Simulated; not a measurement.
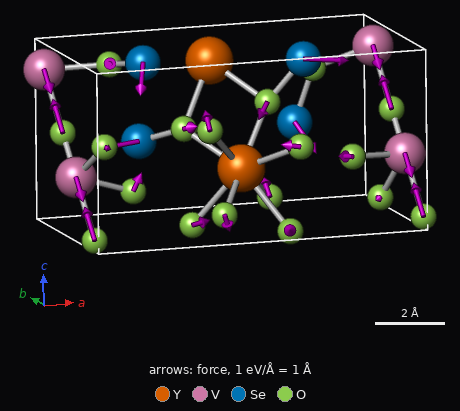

Starting geometry of solid YVSe₂O₈ (a generated structure, set up in Aem2) with the computed forces as purple arrows. A ball-and-stick model of the cell of the calculation, seen slightly off an axis.

All numbers below come from DFT, PBE, plane-wave PAW, default files, scalar-relativistic.

The input:
```yaml
crystal:
  lattice:
    - [10.2272337252, 0.0, 0.0]
    - [0.0, 3.7308621471, 3.8506464938]
    - [0.0, -3.7308621471, 3.8506464938]
  atoms:
    - { symbol: "Y", position: [0.5, 0.3421898409, 0.3421898409] }
    - { symbol: "Y", position: [0.5, 0.8421898409, 0.8421898409] }
    - { symbol: V, position: [0.0, 0.3558635686, 0.3558635686] }
    - { symbol: V, position: [0.0, 0.8558635686, 0.8558635686] }
    - { symbol: Se, position: [0.2237463823, 0.4438687044, 0.9438687044] }
    - { symbol: Se, position: [0.7762536177, 0.9438687044, 0.4438687044] }
    - { symbol: Se, position: [0.2952103197, 0.9086209655, 0.4086209655] }
    - { symbol: Se, position: [0.7047896803, 0.4086209655, 0.9086209655] }
    - { symbol: O, position: [0.1783418232, 0.3818662234, 0.2501666004] }
    - { symbol: O, position: [0.8216581768, 0.2501666004, 0.3818662234] }
    - { symbol: O, position: [0.8216581768, 0.8818662234, 0.7501666004] }
    - { symbol: O, position: [0.1783418232, 0.7501666004, 0.8818662234] }
    - { symbol: O, position: [0.0, 0.5623134532, 0.5623134532] }
    - { symbol: O, position: [0.0, 0.0623134532, 0.0623134532] }
    - { symbol: O, position: [0.0347339779, 0.0742605036, 0.5742605036] }
    - { symbol: O, position: [0.9652660221, 0.5742605036, 0.0742605036] }
    - { symbol: O, position: [0.3809761926, 0.5103102729, 0.0103102729] }
    - { symbol: O, position: [0.6190238074, 0.0103102729, 0.5103102729] }
    - { symbol: O, position: [0.3633934366, 0.1128140981, 0.6128140981] }
    - { symbol: O, position: [0.6366065634, 0.6128140981, 0.1128140981] }
    - { symbol: O, position: [0.3864241649, 0.661751112, 0.5134746571] }
    - { symbol: O, position: [0.6135758351, 0.5134746571, 0.661751112] }
    - { symbol: O, position: [0.6135758351, 0.161751112, 0.0134746571] }
    - { symbol: O, position: [0.3864241649, 0.0134746571, 0.161751112] }
kpoints:
  mp_grid: { grid: [2, 4, 4] }
scf:
  occupations: { method: fermi_dirac, width: 0.02 }
hamiltonian:
  xc: pbe
  pseudopotentials: { kind: paw }
output:
  forces: true
  stress: true
  populations: true
  efg:
    quadrupole_moments_barn: { V: -0.052, O: -0.02558 }
    contact_densities: true
relax:
  f_tol: 0.02
  max_steps: 60
```

Launched with:
```bash
dft run input.yaml --threads 4 --pin off --max-ram 8192MiB --backend cpu --events-out ev --progress --plain --runs-dir out
```

### What follows when this structure is relaxed?

It isn't relaxed: the largest force vector, on Se atoms, is 1.40 eV/Å. The final displacements follow the starting forces only in part (cosine between the two patterns 0.54). The largest moves, 0.066 Å, are those of Se7, Se8, O17 and O18. Se8 goes along +a. Largest moves by element: Se 0.066 Å, O 0.065 Å, V 0.020 Å, Y 0.008 Å. The lattice vectors keep their values. Some distances before and after: V3–O14 2.261 → 2.228 Å, V3–O13 1.590 → 1.623 Å, Se5–O12 1.729 → 1.758 Å, Y1–O19 2.336 → 2.365 Å. Among the angles between lasting bonds that change: O10–Se6–O11 105.3° → 103.2°. The space group stays Aem2 (No. 39). Over 5 geometry steps the energy falls by 0.229 eV per cell of the calculation. Largest force component: 1.4 eV/Å at the start, 0.02 eV/Å at the end.

The run behind this (24 atoms in its input) needed 58 s (wall time) on 4 threads of Arm Neoverse V2. The host was shared, so the time is rough. The program was a development build.
